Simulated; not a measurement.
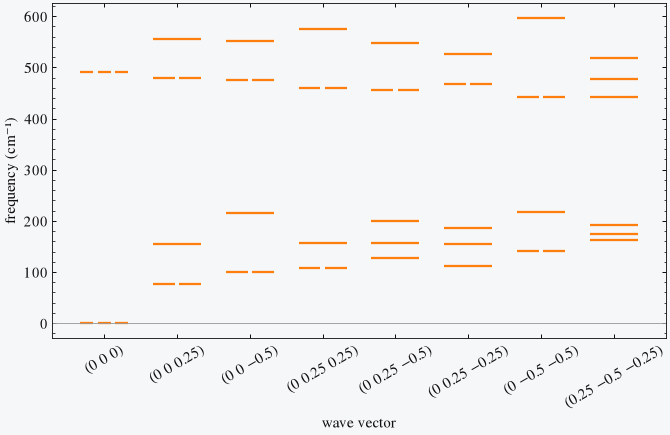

Plotted: phonon frequencies at several wave vectors (in fractions of the reciprocal vectors of the given cell). Imaginary frequencies are drawn as negative.

Computed with an electronic-structure code: harmonic phonon frequencies at the irreducible points of a q mesh with atoms at rest in the given cell, q in fractions of the reciprocal cell vectors, no long-range term at q = 0, imaginary frequencies are negative, the first points where there are many; plane waves with PAW datasets. Level: PBE, no spin polarisation.

Q: For which of these solids was it computed?
A. PbS, Fm-3m (No. 225), 27.1 Å³/atom
B. BeSe, F-43m (No. 216), 17.4 Å³/atom
C. LiH, P6_3/mmc (No. 194), 8.2 Å³/atom

A: B, BeSe: modes from 0.0 to 596.4 cm⁻¹. The others give: PbS, modes from 0.0 to 214.7 cm⁻¹; LiH, modes from 0.0 to 1091.3 cm⁻¹.

For PbS, limits of the calculation: a crossing between the sampled k points may be missed; response not fully shown to be converged on the k mesh.

Timing: 3 timed runs behind this (PBE phonon) took 83 s to 5 min of wall time each, on one thread of Intel Xeon 6975P-C (Granite Rapids). The hosts were shared, so the times are rough. The program was a development build.
